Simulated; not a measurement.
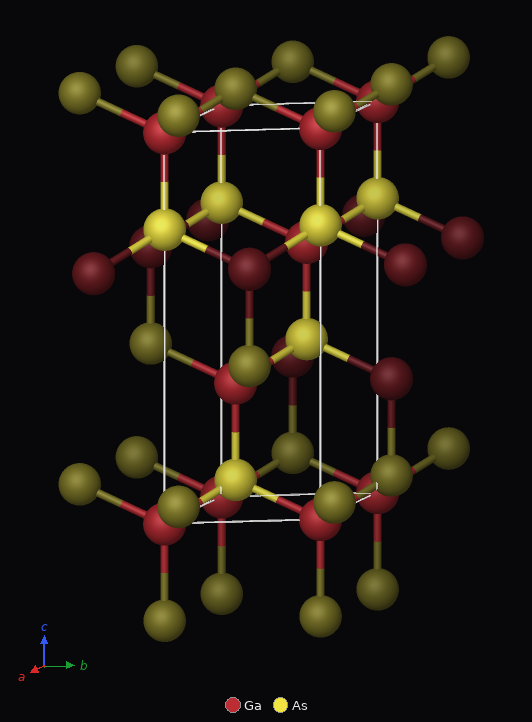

Drawn in the ball-and-stick manner and seen slightly off an axis. One conventional unit cell is framed, with atoms on its boundary repeated. Neighbours across the faces are drawn wherever a bond reaches them, in fainter colours.

GaAs, space group R3m (No. 160), a = 3.926 Å, b = 3.926 Å, c = 9.903 Å, α = 90.00°, β = 90.00°, γ = 120.00°. The initial geometry was a structure type filled with these elements by a generator (whether the compound takes this form wasn't checked). The cell was then strained or its atoms displaced on purpose. It went into a calculation with the program.

This one geometry was computed with an electronic-structure code (DFT, plane waves, PAW) at four levels of theory: r2SCAN with spin-orbit coupling, PBE, HSE06 and r2SCAN. It was relaxed with r2SCAN and then strained.

### Which level gives the highest pressure at this volume, and what does that say about its equilibrium volume?

Highest: PBE (5.3 GPa), which points to the largest equilibrium volume. Lowest, with the smallest volume: r2SCAN with spin-orbit coupling (2.5 GPa) and r2SCAN (2.5 GPa). Levels within 0.5 GPa of each other can't be told apart.

### How does the band gap change with the level of theory?

PBE: a gap of 0.59 eV, direct; r2SCAN with spin-orbit coupling: a gap of 0.99 eV, direct; r2SCAN: a gap of 1.09 eV, direct; HSE06: a gap of 1.51 eV, direct.

### Collect the results in a table.

| level | cutoff (eV) | k-mesh of the run's cell | gap (eV) | pressure (GPa) |
| --- | --- | --- | --- | --- |
| r2SCAN with spin-orbit coupling | 500 | 8×8×8 | 0.99 | 2.5 |
| PBE | 420 | 8×8×8 | 0.59 | 5.3 |
| HSE06 | 420 | 6×6×6 | 1.51 | 3.2 |
| r2SCAN | 500 | 8×8×8 | 1.09 | 2.5 |

Gaps are taken on the k-mesh or band path of each run.

Time and hardware: 4 timed runs behind this (inputs of 2 atoms) took 2 to 57 s of wall time each, on 2 threads of AMD EPYC 7R13 (Zen 3), plus one NVIDIA H100 GPU for 2 of the runs. Among them: PBE single point, 2 s on 2 threads; r2SCAN single point, 4.6 s on 2 threads; HSE06 single point, 57 s on one NVIDIA H100 GPU, with 2 threads. The times give a sense of scale, and aren't a controlled comparison. The hosts were shared, and the program was a development build.
